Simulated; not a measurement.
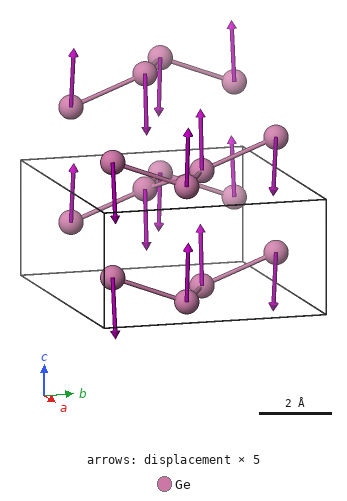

This is a relaxation of a crystal of Ge (a generated structure, set up in Pnna) (coarse preliminary run). The starting structure is drawn; purple arrows show the displacements (the part carried along by the change of the cell is left out), magnified 5 times.

The picture is a ball-and-stick view of the cell of the calculation, repeated 1 × 1 × 2 with one cell outlined, seen slightly off an axis.

The calculation used DFT PBE, scalar-relativistic, plane waves, PAW.

The input:
```yaml
crystal:
  lattice:
    - [7.80706264, 0.0, 0.0]
    - [0.0, 6.46219039, 0.0]
    - [0.0, 0.0, 3.26764489]
  atoms:
    - { symbol: Ge, position: [0.12006218, 0.91682611, 0.6253348] }
    - { symbol: Ge, position: [0.37993782, 0.41682611, 0.8746652] }
    - { symbol: Ge, position: [0.62006218, 0.91682611, 0.3746652] }
    - { symbol: Ge, position: [0.87993782, 0.41682611, 0.1253348] }
    - { symbol: Ge, position: [0.12006218, 0.58317389, 0.8746652] }
    - { symbol: Ge, position: [0.37993782, 0.08317389, 0.6253348] }
    - { symbol: Ge, position: [0.62006218, 0.58317389, 0.1253348] }
    - { symbol: Ge, position: [0.87993782, 0.08317389, 0.3746652] }
basis:
  ecutwfc: 420
kpoints:
  mp_grid: { grid: [2, 4, 6] }
hamiltonian:
  xc: pbe
scf:
  occupations: { method: gaussian, width: 0.1 }
  lower_state_search: "off"
output:
  forces: true
  stress: true
  eigenvalues: true
relax:
  adjacent_minimum: "off"
  f_tol: 0.04
  max_steps: 70
  cell: { stress_tol: 0.4 }
```

Command:
```bash
dft run input.yaml --threads 1 --pin off --max-ram 2560MiB --backend cpu --events-out ev --progress --plain --runs-dir out
```

Question: What happened in the run?

Answer: The energy falls by 384 meV per atom in 13 accepted moves (16 points after the start). The largest force component goes from 0.31 to 0.0095 eV/Å. Pressure: 13.54 GPa at the start and 0.10 GPa at the end. The line search rejected the trial step at point 10 of the run, counted from 0. The SCF was repeated twice at an unchanged geometry on a basis and grid sized afresh for the cell, which shifted the energy by 15.4 meV per atom at most. The largest moves relative to the cell, 0.35 Å, are those of 8 atoms (Ge1, Ge2, Ge3, Ge4 and others). Ge5 goes roughly along −c. Cell: a 7.807 → 8.455 Å (+8.3 %), b 6.462 → 8.041 Å (+24.4 %), c 3.268 → 2.763 Å (−15.5 %). Volume +13.9 %. Near-neighbour distances that change, for instance: Ge1–Ge8 3.266 → 2.740 Å, Ge1–Ge1 3.268 → 2.763 Å, Ge1–Ge8 (another image) 2.311 → 2.740 Å, Ge1–Ge5 2.305 → 2.675 Å. Bond angles that change, for instance: Ge5–Ge2–Ge7 119.9° → 111.3°, Ge6–Ge2–Ge7 124.1° → 119.4°, Ge5–Ge2–Ge6 116.0° → 120.5°. The space group (tolerance 0.01 Å) goes from Pnna (No. 52) to Cmcm (No. 63).

Limits of the set-up: the k-point mesh may be coarse for a cell with partly filled bands.

Cost: the PBE cell relaxation behind this (8 atoms in its input) took 6.1 min (wall time) on one thread of Arm Neoverse V1, with a peak memory of 0.55 GiB. The host was shared with other jobs. The program was a development build.
